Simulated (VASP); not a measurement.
Consider C.

```
CELL_PARAMETERS angstrom
1.75497 0.00000 0.00000
0.00000 1.75497 0.00000
0.00000 0.00000 1.75497
ATOMIC_POSITIONS crystal
C 0.00000 0.00000 0.00000
```

Space group Pm-3m; a generated structure, not necessarily the stable one; a base cell at its own volume; computed pressure about 5 GPa in this cell.

Level of theory: VASP 6.6.1, Kohn-Sham DFT of a periodic cell, PBEsol, VASP PAW PBE potentials, recommended.

**Predict the valence pseudo-density and electron localisation function between the atoms.**

C–C (1.75 Å): ρ at the midpoint is about 0.97 e/Å³; the ELF peaks at about 0.80 between the atoms.

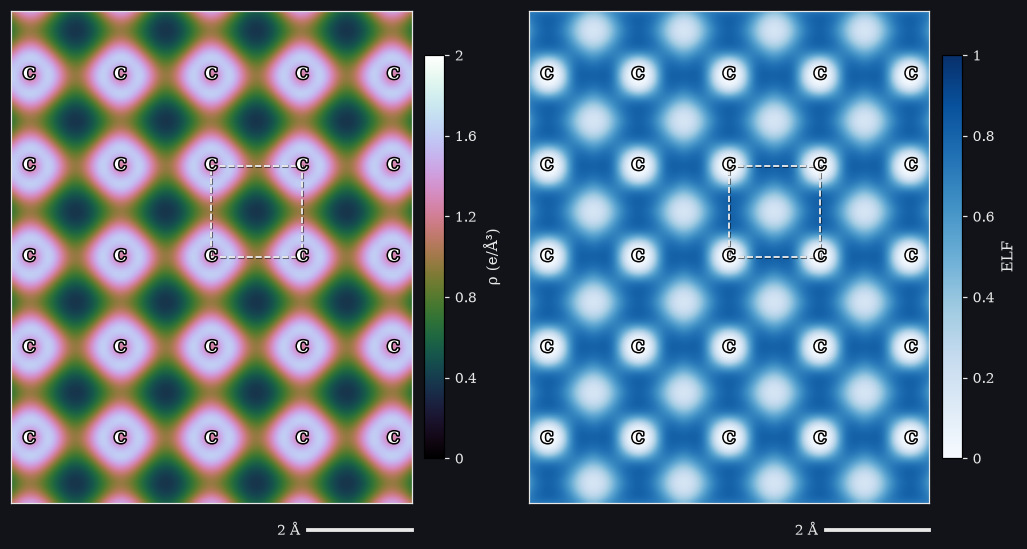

Computed valence pseudo-density and electron localisation function on the (100) plane of the conventional cell, in this order. 

Core electrons are frozen (PAW), and the valence fields are smoothed inside the atomic spheres.

Cost: the PBEsol single point behind this needed 4.7 s of wall time on one MPI rank of Intel Xeon Platinum 8488C (Sapphire Rapids). The command was `mpirun -np 1 vasp_std > vasp.out`. The host was shared, so the time is rough.
